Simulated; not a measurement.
**MnB: a changed input and its effect**

System: MnB (Pm-3m, 2 atoms in the cell).
Method of run A: DFT PBE, scalar-relativistic, plane waves, PAW, no spin polarisation.

The structure was built on a prototype by a generator; it need not be a known phase. Text and figures count atoms from 1; the logs count them from 0 in places.

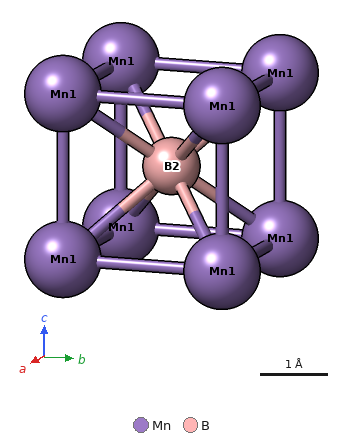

Fig. 1: The structure as given in the input (ball-and-stick view of the cell of the calculation, seen slightly off an axis; atoms are numbered from 1 in the order of the input). Near neighbours in the crystal (not all of them lie inside the picture): Mn has 8 B at 2.19 Å and 6 Mn at 2.53 Å; B has 8 Mn at 2.19 Å.

### The input, run A
```yaml
crystal:
  lattice:
    - [2.528231223, 0.0, 0.0]
    - [0.0, 2.528231223, 0.0]
    - [0.0, 0.0, 2.528231223]
  atoms:
    - { symbol: Mn, position: [0.0, 0.0, 0.0] }
    - { symbol: B, position: [0.5, 0.5, 0.5] }
basis:
  ecutwfc: 420
kpoints:
  mp_grid: { grid: [16, 16, 16] }
hamiltonian:
  xc: pbe
scf:
  occupations: { method: gaussian, width: 0.1 }
  lower_state_search: "off"
output:
  forces: true
  stress: true
  eigenvalues: true
relax:
  adjacent_minimum: "off"
  f_tol: 0.01
  max_steps: 60
  cell: { stress_tol: 0.05 }
```

Launched with:
```bash
dft run input.yaml --threads 1 --pin off --max-ram 2560MiB --backend cpu --events-out ev --progress --plain --runs-dir out
```

Hardware: 1 thread of Intel Xeon @ 2.50GHz (Skylake/Cascade Lake), 189 GiB of memory available, shared host.

### Output, shortened to warnings, some set-up lines, iterations and results (run A)
```
Basis set: ecut = 420 eV, 305 PW (Γ), exchange–correlation on 36×36×36 points (8 copies of the dense FFT grid, shifted against one another)
Symmetry: 48 space group operations
k-points: 165 of 4096
Initial density: superposition of atomic densities (neutral atoms: chi_scale 0, normalization atom), corrected by the library's trained network
[...]
SCF iter   1: F=—  HF=-4054.801014 eV  |F-HF|=—  |Δ(HF+E_count)|=         —  Δρ=2.62e-2  dr2=1.15e-1  ethr=1.77e-3  ⟨swp⟩=4.0  Hψ=9499  notcnv=0
SCF iter   2: F=—  HF=-4054.792067 eV  |F-HF|=—  |Δ(HF+E_count)|=   8.95e-3  Δρ=1.74e-2  dr2=5.48e-2  ethr=6.38e-4  ⟨swp⟩=2.0  Hψ=3966  notcnv=0  defer=28
SCF iter   3: F=—  HF=-4054.783535 eV  |F-HF|=—  |Δ(HF+E_count)|=   8.53e-3  Δρ=4.08e-3  dr2=2.55e-3  ethr=3.04e-4  ⟨swp⟩=2.0  Hψ=2647  notcnv=0  defer=28
SCF iter   4: F=—  HF=-4054.783174 eV  |F-HF|=—  |Δ(HF+E_count)|=   3.61e-4  Δρ=3.41e-4  dr2=1.12e-5  ethr=1.42e-5  ⟨swp⟩=2.1  Hψ=2549  notcnv=0  defer=28
SCF iter   5: F=—  HF=-4054.783207 eV  |F-HF|=—  |Δ(HF+E_count)|=   3.33e-5  Δρ=3.42e-5  dr2=2.10e-7  ethr=6.24e-8  ⟨swp⟩=2.0  Hψ=3066  notcnv=0  defer=28
[... 24 lines ...]
SCF iter   6: F=-4054.785419 eV  HF=-4054.785419 eV  |F-HF|=9.09e-13  |Δ(HF+E_count)|=  1.36e-12  Δρ=9.15e-9  dr2=3.28e-15  ethr=1.00e-12  ⟨swp⟩=1.0  Hψ=2145  notcnv=0
SCF iter   7: F=-4054.785419 eV  HF=-4054.785419 eV  |F-HF|=1.82e-12  |Δ(HF+E_count)|=  1.82e-12  Δρ=4.45e-10  dr2=1.49e-17  ethr=1.00e-12  ⟨swp⟩=1.0  Hψ=2145  notcnv=0
SCF iter   8: F=-4054.785419 eV  HF=-4054.785419 eV  |F-HF|=9.09e-13  |Δ(HF+E_count)|=    0.00e0  Δρ=3.08e-11  dr2=4.29e-20  ethr=1.00e-12  ⟨swp⟩=1.7  Hψ=5258  notcnv=0
SCF 4 converged in 8 iterations: F = -4054.785419 eV  dr2 = 4.29e-20
relax step   4: F+E_penalty+E_count = -4054.78541933 eV  Δ(F+E_penalty+E_count) = +1.749e-4 eV  max|allowed force component| = 3.205e-31 eV/Å  Δτ_max = 0.0000 Å  P = +0.026 …
basis re-selected at this cell: Δ(F+E_penalty+E_count) = +1.749e-4 eV, ΔP = -0.005 GPa vs the last step (what re-selecting the basis moved, of the pressure what is left beyond the Pulay correction that the steps carried, after the strain that the cell walked since its last selection, with what the …
SCF converged after 8 iterations
Free energy (F): -4054.785419 eV
Harris-Foulkes:  -4054.785419 eV  (|F-HF|=9.09e-13)
Internal energy: -4054.770651 eV  (E = F + TS)
E sigma→0 (E₀):  -4054.778035 eV
Entropy (-TS):   -0.014768 eV (-7.384 meV/atom)
Fermi energy:    18.715214 eV
--- Per-component energies (eV) ---
  E_band       = -147.187125
  E_kinetic    = 360.499102
  E_local      = -1797.186468  (includes V_loc(G=0)·N_el)
  E_nonlocal   = 247.997148
  E_hartree    = 763.510895
  E_xc         = -148.831466
  E_vxc        = -187.849278  (∫ρ·V_xc dr)
  E_paw        = -1376.108069  (= ΣΔE_a)
  E_vpaw       = -297.669408  (= ΣTr[D̂ρ^β])
  E_aug_tail   = -0.000011  (compensation charges beyond the density's cutoff)
  E_ewald      = -2104.651783
  E_smearing   = -0.014768  (= −TS)
  E_closure    = 0.000000  (closes the sum)
  Σ components = -4054.785419   (vs F -4054.785419, Δ=0.00e0)
--- Forces (eV/Å), atoms counted from 1 ---
  atom   1  Mn     0.00000000     0.00000000    -0.00000000
  atom   2  B      0.00000000     0.00000000     0.00000000
  max |Σ_I F_I| component: 7.40e-31 eV/Å
--- Stress (GPa, compression-positive) ---
        0.025781      -0.000000       0.000000
       -0.000000       0.025781      -0.000000
        0.000000      -0.000000       0.025781
  P = ⅓ Tr σ = 0.0258 GPa (0.258 kbar)
--- Relaxed structure (3 steps of the walk, 3 accepted, 1 SCFs on fresh bases) ---
  F+E_penalty+E_count = -4054.78541933 eV   max|allowed force component| = 3.205e-31 eV/Å   (the final SCF, on the basis selected at the relaxed cell)
  cell:  # Å, volume = 15.9676 Å³
    - [2.5181376146185843, 0.0, -1.6049416203226965e-35]
    - [8.024708101613482e-35, 2.5181376146185843, 1.6049416203226965e-35]
    - [-1.6049416203226965e-35, 1.6049416203226965e-35, 2.5181376146185843]
  atoms:
    - { symbol: Mn, position: [-2.539232338754493e-35, 9.021165463546186e-50, 1.269616169377332e-35] }
    - { symbol: B, position: [0.5, 0.5, 0.5] }
```

The input of run B differs as follows (lines with − go, lines with + come):
```diff
-    - { symbol: Mn, position: [0.0, 0.0, 0.0] }
+    - { symbol: Mn, position: [0.0, 0.0, 0.0], spin: 4.0 }
+  populations: true
+magnetization:
+  spin_polarized: true
```

Predict how the results change.

With the same functional and potentials, run B lies 19.0 meV per atom lower. The volume per atom goes from 7.98 to 8.08 Å³. With spin allowed, the absolute moment of the cell comes to 1.16 μB. Exchange favours parallel spins in the open shell, so the polarised state lies below the unpolarised one. The SCF takes 15 iterations over all geometry steps against 26. The two runs start from different initial densities, which also moves the count.

### Output, shortened to warnings, some set-up lines, iterations and results (run B)
```
Basis set: ecut = 420 eV, 305 PW (Γ), exchange–correlation on 36×36×36 points (8 copies of the dense FFT grid, shifted against one another)
Symmetry: 48 space group operations
k-points: 165 of 4096
Initial density: superposition of atomic densities (chi_scale 0.1, normalization cell)
[...]
SCF iter   1: F=—  HF=-4054.063890 eV  |F-HF|=—  |Δ(HF+E_count)|=         —  Δρ=1.95e-1 (↑1.95e-1 ↓1.17e-1)  dr2=1.19e0  dr2_m=3.53e0  M=1.897 μB ∫|m|=2.234 μB  β_m=0.30  …
SCF iter   2: F=—  HF=-4053.889974 eV  |F-HF|=—  |Δ(HF+E_count)|=   1.74e-1  Δρ=1.43e-1 (↑1.43e-1 ↓1.39e-1)  dr2=2.15e-2  dr2_m=2.94e0  M=1.979 μB ∫|m|=2.350 μB  β_m=0.30  …
SCF iter   3: F=—  HF=-4054.222259 eV  |F-HF|=—  |Δ(HF+E_count)|=   3.32e-1  Δρ=1.15e-1 (↑1.13e-1 ↓1.15e-1)  dr2=6.06e-3  dr2_m=1.93e0  M=1.829 μB ∫|m|=2.184 μB  β_m=0.52  …
SCF iter   4: F=—  HF=-4054.896826 eV  |F-HF|=—  |Δ(HF+E_count)|=   6.75e-1  Δρ=6.86e-2 (↑6.86e-2 ↓1.12e-2)  dr2=7.20e-1  dr2_m=1.78e-1  M=1.290 μB ∫|m|=1.547 μB  β_m=0.44  …
SCF iter   5: F=—  HF=-4054.811730 eV  |F-HF|=—  |Δ(HF+E_count)|=   8.51e-2  Δρ=1.22e-2 (↑7.98e-3 ↓1.22e-2)  dr2=2.86e-2  dr2_m=9.03e-3  M=1.172 μB ∫|m|=1.385 μB  β_m=0.49  …
[... 9 lines ...]
SCF iter   1: F=—  HF=-4054.823516 eV  |F-HF|=—  |Δ(HF+E_count)|=         —  Δρ=6.63e-7 (↑6.31e-7 ↓6.63e-7)  dr2=1.02e-10  dr2_m=2.60e-11  M=1.032 μB ∫|m|=1.160 μB  β_m=0.30  …
SCF iter   2: F=—  HF=-4054.823516 eV  |F-HF|=—  |Δ(HF+E_count)|=  1.82e-11  Δρ=5.85e-7 (↑5.85e-7 ↓2.76e-7)  dr2=4.15e-11  dr2_m=2.16e-11  M=1.032 μB ∫|m|=1.160 μB  β_m=0.27  …
SCF iter   3: F=-4054.823516 eV  HF=-4054.823516 eV  |F-HF|=2.05e-11  |Δ(HF+E_count)|=  1.36e-12  Δρ=3.48e-7 (↑3.03e-7 ↓3.48e-7)  dr2=3.07e-12  dr2_m=1.39e-11  M=1.032 μB …
SCF 2 converged in 3 iterations: F = -4054.823516 eV  dr2 = 3.07e-12
relax step   2: F+E_penalty+E_count = -4054.82351582 eV  Δ(F+E_penalty+E_count) = -9.277e-11 eV  max|allowed force component| = 7.626e-30 eV/Å  Δτ_max = 0.0000 Å  P = +0.011 …
basis re-selected at this cell: Δ(F+E_penalty+E_count) = -9.277e-11 eV, ΔP = +0.000 GPa vs the last step (what re-selecting the basis moved, of the pressure what is left beyond the Pulay correction that the steps carried, after the strain that the cell walked since its last selection, with what the …
SCF converged after 3 iterations
Magnetization: 1.0321 μB (9.5160 up, 8.4840 down)
Absolute magnetization: 1.1605 μB (∫|ρ↑−ρ↓|, with the PAW one-centre terms)
Spin contamination: 0.0117 ħ² per cell (⟨S²⟩ above its minimum at these occupations)
Per-site moments (μB) at R_I (Å): [(0.9985552211004612, 0.9031738921255876), (-0.05574370695854506, 0.9031738921255876)]
Free energy (F): -4054.823516 eV
Harris-Foulkes:  -4054.823516 eV  (|F-HF|=2.05e-11)
Internal energy: -4054.816569 eV  (E = F + TS)
E sigma→0 (E₀):  -4054.820042 eV
Entropy (-TS):   -0.006947 eV (-3.473 meV/atom)
Fermi energy:    18.490046 eV
--- Per-component energies (eV) ---
  E_band       = -150.831351
  E_kinetic    = 359.723285
  E_local      = -1810.268576  (includes V_loc(G=0)·N_el)
  E_nonlocal   = 248.712273
  E_hartree    = 768.401447
  E_xc         = -148.569899
  E_vxc        = -187.493150  (∫ρ·V_xc dr)
  E_paw        = -1376.565831  (= ΣΔE_a)
  E_vpaw       = -298.308153  (= ΣTr[D̂ρ^β])
  E_aug_tail   = -0.000011  (compensation charges beyond the density's cutoff)
  E_ewald      = -2096.249256
  E_smearing   = -0.006947  (= −TS)
  E_closure    = -0.000000  (closes the sum)
  Σ components = -4054.823516   (vs F -4054.823516, Δ=0.00e0)
--- Forces (eV/Å), atoms counted from 1 ---
  atom   1  Mn    -0.00000000     0.00000000    -0.00000000
  atom   2  B      0.00000000    -0.00000000     0.00000000
  max |Σ_I F_I| component: 3.68e-30 eV/Å
--- Stress (GPa, compression-positive) ---
        0.011423       0.000000       0.000000
        0.000000       0.011423       0.000000
        0.000000       0.000000       0.011423
  P = ⅓ Tr σ = 0.0114 GPa (0.114 kbar)
--- Relaxed structure (1 steps of the walk, 1 accepted, 1 SCFs on fresh bases) ---
  F+E_penalty+E_count = -4054.82351582 eV   max|allowed force component| = 7.626e-30 eV/Å   (the final SCF, on the basis selected at the relaxed cell)
  cell:  # Å, volume = 16.1603 Å³
    - [2.528231223, 0.0, 0.0]
    - [0.0, 2.528231223, 0.0]
    - [0.0, 0.0, 2.528231223]
  atoms:
[...]
```

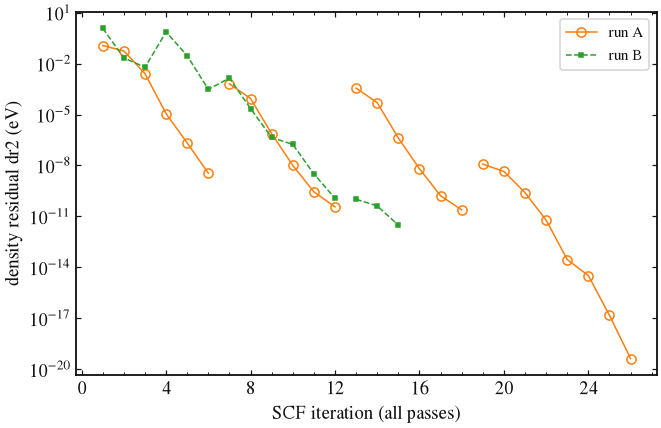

Fig. 2: Convergence of the two runs: density residual dr2 against the SCF iteration. A break in a curve parts two SCF passes. Run A takes 26 iterations in all, and run B takes 15.

### The two runs side by side

```tsv
quantity	run A	run B
outcome	converged	converged
free energy per atom (eV)	−2027.3927	−2027.4118
energy per atom, smearing taken to zero (eV)	−2027.3890	−2027.4100
gap on the mesh (eV)	0.00	0.00
pressure (GPa)	0.03	0.01
volume per atom (Å³)	7.98	8.08
largest force (eV/Å)	0.000	0.000
SCF iterations	26	15
irreducible k-points	165	165
net moment of the cell (μB)	–	1.03
absolute moment of the cell (μB)	–	1.16
wall time (shared host)	25 s	24 s
```

For run A: The run has no spin polarisation, so a magnetic state may lie lower.
